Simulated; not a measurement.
**PaAs: a changed input and its effect**

System: PaAs (2 atoms in the cell).
Method of run A: DFT r2SCAN, scalar-relativistic, plane waves, PAW, spin-polarised.

The structure was built on a prototype by a generator; it need not be a known phase. Text and figures count atoms from 1; the logs count them from 0 in places.

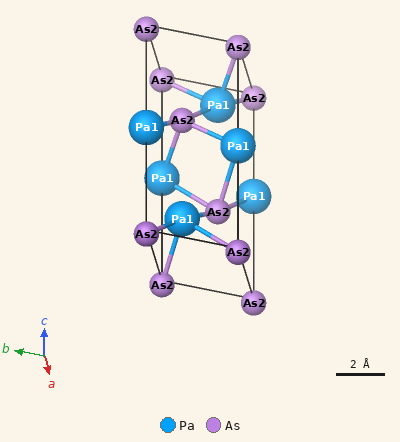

The input geometry (ball-and-stick view of the cell 3 times as large as that of the calculation, set on its symmetry axes, seen at an oblique angle; atoms are numbered from 1 in the order of the input).

Input file, run A:
```yaml
crystal:
  lattice:
    - [2.0435426894, 1.1798399218, 3.339926538]
    - [-2.0435426894, 1.1798399218, 3.339926538]
    - [0.0, -2.3596798436, 3.339926538]
  atoms:
    - { symbol: Pa, position: [0.5, 0.5, 0.5], spin: 0.05 }
    - { symbol: As, position: [0.0199605189, 0.0199605189, 0.0199605189] }
basis:
  ecutwfc: 500
  ecutrho_ratio: 4
kpoints:
  mp_grid: { grid: [10, 10, 10] }
hamiltonian:
  xc: r2scan
scf:
  occupations: { method: gaussian, width: 0.05 }
output:
  forces: true
  stress: true
  eigenvalues: true
  populations: true
magnetization:
  spin_polarized: true
checkpoint:
  read: start.run
  write: ck
  compress: false
  write_wavefunctions: false
  write_every: 100000
```

Hardware: 2 threads of an x86-64 CPU, shared host.

Output, shortened to warnings, some set-up lines, iterations and results (run A):
```
Warning: checkpoint.read: the run can stay near the saved state's solution: 1 site(s) moved relative to the saved geometry (max |Δs| = 1.996e-2 fractional); the SCF starts from the saved state under `checkpoint.density_extrapolation: transplant`, in force with no word given. A run without `checkpoint.read` takes nothing of the state. A lower free energy from it at the same positions (and U, V and …
WARN: the starting moments were not kept: the SCF closed with an absolute magnetisation of 1.1e-7 μB, where they sum to 0.05 μB in size (1 site). That is at most 0.1 of that sum. Measured as dr2_m measures the in/out step, that magnetisation stands 3.2e-15 eV from none, at or under the dr2_threshold of 1.0e-7 eV: it is no larger than a step whose dr2_m would equal this threshold. The system may …
Basis set: ecut = 500 eV, 1243 PW (Γ), exchange–correlation on 120×120×120 points (64 copies of the dense FFT grid, shifted against one another)
Symmetry: 6 space group operations
k-points: 116 of 1000 (time reversal used)
Initial density: read from a saved state, or passed on in memory by an earlier SCF of this step, an earlier step, the calling program or the single point that the run made first, carried with its atoms to this geometry
[...]
SCF iter   1: F=—  HF=-18524.347913 eV  |F-HF|=—  |Δ(HF+E_count)|=         —  Δρ=5.55e-3 (↑5.55e-3 ↓5.55e-3)  dr2=9.68e-2  dr2_τ=1.99e-2  dr2_m=1.43e-13  M=0.000 μB …
SCF iter   2: F=—  HF=-18524.386223 eV  |F-HF|=—  |Δ(HF+E_count)|=   3.83e-2  Δρ=4.26e-3 (↑4.26e-3 ↓4.26e-3)  dr2=5.29e-2  dr2_τ=1.02e-4  dr2_m=4.04e-14  M=0.000 μB …
SCF iter   3: F=—  HF=-18524.380791 eV  |F-HF|=—  |Δ(HF+E_count)|=   5.43e-3  Δρ=2.35e-3 (↑2.35e-3 ↓2.35e-3)  dr2=1.59e-2  dr2_τ=2.74e-5  dr2_m=3.94e-14  M=0.000 μB …
SCF iter   4: F=—  HF=-18524.380583 eV  |F-HF|=—  |Δ(HF+E_count)|=   2.07e-4  Δρ=7.24e-4 (↑7.24e-4 ↓7.24e-4)  dr2=6.90e-4  dr2_τ=3.51e-6  dr2_m=1.27e-14  M=0.000 μB …
SCF iter   5: F=—  HF=-18524.380843 eV  |F-HF|=—  |Δ(HF+E_count)|=   2.60e-4  Δρ=4.27e-4 (↑4.27e-4 ↓4.27e-4)  dr2=2.24e-4  dr2_τ=1.34e-6  dr2_m=2.57e-14  M=0.000 μB …
SCF iter   6: F=—  HF=-18524.380957 eV  |F-HF|=—  |Δ(HF+E_count)|=   1.14e-4  Δρ=1.11e-4 (↑1.11e-4 ↓1.11e-4)  dr2=1.34e-5  dr2_τ=9.75e-8  dr2_m=7.45e-14  M=0.000 μB …
SCF iter   7: F=—  HF=-18524.380952 eV  |F-HF|=—  |Δ(HF+E_count)|=   4.59e-6  Δρ=4.96e-5 (↑4.96e-5 ↓4.96e-5)  dr2=3.19e-6  dr2_τ=2.59e-8  dr2_m=1.51e-14  M=0.000 μB …
SCF iter   8: F=—  HF=-18524.380954 eV  |F-HF|=—  |Δ(HF+E_count)|=   1.50e-6  Δρ=3.35e-5 (↑3.35e-5 ↓3.35e-5)  dr2=1.40e-6  dr2_τ=5.97e-9  dr2_m=2.31e-15  M=0.000 μB …
SCF iter   9: F=—  HF=-18524.380955 eV  |F-HF|=—  |Δ(HF+E_count)|=   1.95e-6  Δρ=1.47e-5 (↑1.47e-5 ↓1.47e-5)  dr2=2.85e-7  dr2_τ=8.92e-10  dr2_m=4.39e-15  M=0.000 μB …
SCF iter  10: F=-18524.380955 eV  HF=-18524.380955 eV  |F-HF|=4.80e-9  |Δ(HF+E_count)|=   6.92e-9  Δρ=5.24e-6 (↑5.24e-6 ↓5.24e-6)  dr2=2.93e-8  dr2_τ=3.77e-10  dr2_m=5.31e-15 …
SCF 1 converged in 10 iterations: F = -18524.380955 eV  dr2 = 2.93e-8
WARN: the starting moments were not kept: the SCF closed with an absolute magnetisation of 1.1e-7 μB, where they sum to 0.05 μB in size (1 site). That is at most 0.1 of that sum. Measured as dr2_m measures the in/out step, that magnetisation stands 3.2e-15 eV from none, at or under the …
this state was not tested for a lower state beside it, because the mixer in use, unlike msr1, does not test its closes by its own steps (another_mixer; see scf.mixing.algorithm and scf.lower_state_search)
SCF converged after 10 iterations
Magnetization: 0.0000 μB (14.0000 up, 14.0000 down)
Absolute magnetization: 0.0000 μB (∫|ρ↑−ρ↓|, with the PAW one-centre terms)
Spin contamination: 0.0000 ħ² per cell (⟨S²⟩ above its minimum at these occupations)
Per-site moments (μB) at R_I (Å): [(5.849183810410159e-8, 1.146785683333512), (-1.2692542444309916e-8, 1.146785683333512)]
Free energy (F): -18524.380955 eV
Harris-Foulkes:  -18524.380955 eV  (|F-HF|=4.80e-9)
Internal energy: -18524.379224 eV  (E = F + TS)
E sigma→0 (E₀):  -18524.380090 eV
Entropy (-TS):   -0.001731 eV (-0.866 meV/atom)
Fermi energy:    15.371941 eV
--- Per-component energies (eV) ---
  E_band       = -180.541360
  E_kinetic    = 352.380839
  E_local      = -2076.997990  (includes V_loc(G=0)·N_el)
  E_nonlocal   = -482.608077
  E_hartree    = 1085.644118
  E_xc         = -295.130256
  E_vxc        = -279.600527  (∫ρ·V_xc dr)
  E_paw        = -14332.460000  (= ΣΔE_a)
  E_vpaw       = 120.689829  (= ΣTr[D̂ρ^β])
  E_aug_tail   = -0.000005  (compensation charges beyond the density's cutoff)
  E_vtau       = 14.307454  (kinetic-family band-sum trace: ∫τ·v_τ [+ j·A + Jᵃ·Aᵃ] dr)
  E_ewald      = -2773.947390
  E_core_change = -1.260463  (= ΣΔE_core)
[...]
```

The input of run B differs as follows (lines with − go, lines with + come):
```diff
-    - { symbol: Pa, position: [0.5, 0.5, 0.5], spin: 0.05 }
-    - { symbol: As, position: [0.0199605189, 0.0199605189, 0.0199605189] }
+    - { symbol: Pa, position: [0.5, 0.5, 0.5] }
+    - { symbol: As, position: [0.0, 0.0, 0.0] }
-  populations: true
-magnetization:
-  spin_polarized: true
-checkpoint:
-  read: start.run
-  write: ck
-  compress: false
-  write_wavefunctions: false
-  write_every: 100000
```

What does this change do to the results?

With the same functional and potentials, run B lies 91.7 meV per atom lower. The pressure goes from 1.65 to 0.00 GPa. The largest force goes from 1.819 to 0.000 eV/Å.

Output, shortened to warnings, some set-up lines, iterations and results (run B):
```
Basis set: ecut = 500 eV, 1243 PW (Γ), exchange–correlation on 120×120×120 points (64 copies of the dense FFT grid, shifted against one another)
Symmetry: 12 space group operations
k-points: 116 of 1000
Initial density: superposition of atomic densities (chi_scale 0.1, normalization cell, long waves kept (reshape's long-wave potential 0.00 eV rms))
[...]
SCF iter   1: F=—  HF=-18524.471131 eV  |F-HF|=—  |Δ(HF+E_count)|=         —  Δρ=3.23e-2  dr2=3.76e-1  dr2_τ=9.06e-3  ethr=2.35e-3  ⟨swp⟩=1.0  Hψ=15456  notcnv=0
SCF iter   2: F=—  HF=-18524.550056 eV  |F-HF|=—  |Δ(HF+E_count)|=   7.89e-2  Δρ=2.06e-2  dr2=1.52e-1  dr2_τ=4.82e-3  ethr=1.34e-3  ⟨swp⟩=2.9  Hψ=4830  notcnv=0
SCF iter   3: F=—  HF=-18524.557700 eV  |F-HF|=—  |Δ(HF+E_count)|=   7.64e-3  Δρ=2.68e-3  dr2=2.31e-3  dr2_τ=2.71e-4  ethr=5.43e-4  ⟨swp⟩=2.6  Hψ=5051  notcnv=0  defer=2
SCF iter   4: F=—  HF=-18524.559746 eV  |F-HF|=—  |Δ(HF+E_count)|=         —  Δρ=4.69e-3  dr2=3.14e-3  dr2_τ=6.94e-4  ethr=8.27e-6  ⟨swp⟩=2.0  Hψ=5937  notcnv=0  defer=159
SCF iter   5: F=—  HF=-18524.567060 eV  |F-HF|=—  |Δ(HF+E_count)|=   7.31e-3  Δρ=1.90e-3  dr2=1.14e-3  dr2_τ=1.42e-5  ethr=8.27e-6  ⟨swp⟩=2.0  Hψ=5092  notcnv=0  defer=167
SCF iter   6: F=—  HF=-18524.565939 eV  |F-HF|=—  |Δ(HF+E_count)|=   1.12e-3  Δρ=9.06e-4  dr2=4.31e-4  dr2_τ=6.38e-6  ethr=4.07e-6  ⟨swp⟩=2.0  Hψ=5238  notcnv=0  defer=173
SCF iter   7: F=—  HF=-18524.565056 eV  |F-HF|=—  |Δ(HF+E_count)|=         —  Δρ=5.68e-4  dr2=2.34e-4  dr2_τ=2.48e-6  ethr=1.54e-6  ⟨swp⟩=2.0  Hψ=4573  notcnv=0  defer=173
SCF iter   8: F=—  HF=-18524.564597 eV  |F-HF|=—  |Δ(HF+E_count)|=   4.59e-4  Δρ=3.61e-4  dr2=8.59e-5  dr2_τ=1.31e-6  ethr=8.35e-7  ⟨swp⟩=2.0  Hψ=4307  notcnv=0  defer=178
SCF iter   9: F=—  HF=-18524.564446 eV  |F-HF|=—  |Δ(HF+E_count)|=   1.52e-4  Δρ=2.35e-4  dr2=4.30e-5  dr2_τ=4.51e-7  ethr=3.07e-7  ⟨swp⟩=2.0  Hψ=4308  notcnv=0  defer=181
SCF iter  10: F=—  HF=-18524.564329 eV  |F-HF|=—  |Δ(HF+E_count)|=   1.16e-4  Δρ=2.72e-5  dr2=3.29e-7  dr2_τ=7.56e-9  ethr=1.54e-7  ⟨swp⟩=2.0  Hψ=4419  notcnv=0  defer=181
SCF iter  11: F=—  HF=-18524.564328 eV  |F-HF|=—  |Δ(HF+E_count)|=   1.10e-6  Δρ=5.95e-6  dr2=2.39e-8  dr2_τ=2.44e-10  ethr=1.17e-9  ⟨swp⟩=2.0  Hψ=4419  notcnv=0  defer=181
SCF iter  12: F=-18524.564328 eV  HF=-18524.564328 eV  |F-HF|=5.68e-10  |Δ(HF+E_count)|=   2.27e-8  Δρ=1.70e-6  dr2=1.49e-9  dr2_τ=5.03e-11  ethr=8.52e-11  ⟨swp⟩=5.4  …
SCF 1 converged in 12 iterations: F = -18524.564328 eV  dr2 = 1.49e-9
the search or the solves at the SCF's close seem to have found levels that the self-consistency loop had missed (the run counts 2). By its estimate they hold under 1e-12 electrons; where the run keeps them, the occupations were computed again with them
SCF converged after 12 iterations
Free energy (F): -18524.564328 eV
Harris-Foulkes:  -18524.564328 eV  (|F-HF|=5.68e-10)
Internal energy: -18524.562700 eV  (E = F + TS)
E sigma→0 (E₀):  -18524.563514 eV
Entropy (-TS):   -0.001628 eV (-0.814 meV/atom)
Fermi energy:    15.387802 eV
--- Per-component energies (eV) ---
  E_band       = -180.234748
  E_kinetic    = 351.798628
  E_local      = -2067.605014  (includes V_loc(G=0)·N_el)
  E_nonlocal   = -482.552198
  E_hartree    = 1081.323257
  E_xc         = -294.921532
  E_vxc        = -279.296819  (∫ρ·V_xc dr)
  E_paw        = -14332.568145  (= ΣΔE_a)
  E_vpaw       = 120.485363  (= ΣTr[D̂ρ^β])
  E_aug_tail   = -0.000005  (compensation charges beyond the density's cutoff)
  E_vtau       = 14.289957  (kinetic-family band-sum trace: ∫τ·v_τ [+ j·A + Jᵃ·Aᵃ] dr)
  E_ewald      = -2778.777229
  E_core_change = -1.260463  (= ΣΔE_core)
  E_smearing   = -0.001628  (= −TS)
  E_closure    = -0.000000  (closes the sum)
  Σ components = -18524.564328   (vs F -18524.564328, Δ=0.00e0)
--- Forces (eV/Å), atoms counted from 1 ---
  atom   1  Pa    -0.00000000    -0.00000000     0.00000000
  atom   2  As     0.00000000     0.00000000     0.00000000
  max |Σ_I F_I| component: 1.68e-29 eV/Å
--- Stress (GPa, compression-positive) ---
        0.019933       0.000000      -0.000000
        0.000000       0.019933       0.000000
       -0.000000       0.000000      -0.039039
  P = ⅓ Tr σ = 0.0003 GPa (0.003 kbar)
```

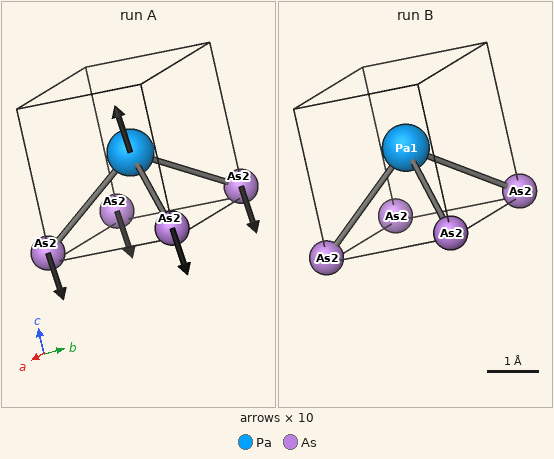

The two input geometries at one scale (ball-and-stick view of the reduced cell, seen slightly off an axis). The black arrows on the first give the shifts of the atoms relative to the cell, magnified 10 times. The largest moves, 0.10 Å, are those of Pa1 and As2. Largest moves by element: Pa 0.10 Å, As 0.10 Å. The cell doesn't change. Among the contacts that change: Pa1–As2 3.011 → 2.891 Å.

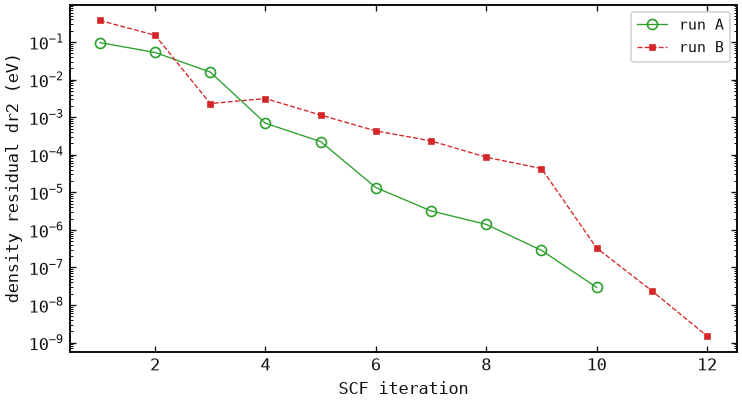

Convergence of the two runs: density residual dr2 against the SCF iteration. Run A takes 10 iterations in all, and run B takes 12.

The two runs side by side:

| quantity | run A | run B |
| --- | --- | --- |
| outcome | converged | converged |
| free energy per atom (eV) | −9262.1905 | −9262.2822 |
| energy per atom, smearing taken to zero (eV) | −9262.1900 | −9262.2818 |
| gap on the mesh (eV) | 0.00 | 0.00 |
| net moment of the cell (μB) | 0.00 | – |
| absolute moment of the cell (μB) | 0.00 | – |
| pressure (GPa) | 1.65 | 0.00 |
| largest force (eV/Å) | 1.819 | 0.000 |
| irreducible k-points | 116 | 116 |
| plane waves at Γ | 1243 | 1243 |
| wall time (shared host) | 76 s | 50 s |

For both runs: Spin–orbit coupling is left out, which matters for Pa. For run A: Warnings: starting moments were lost or changed; no lower state was ruled out.
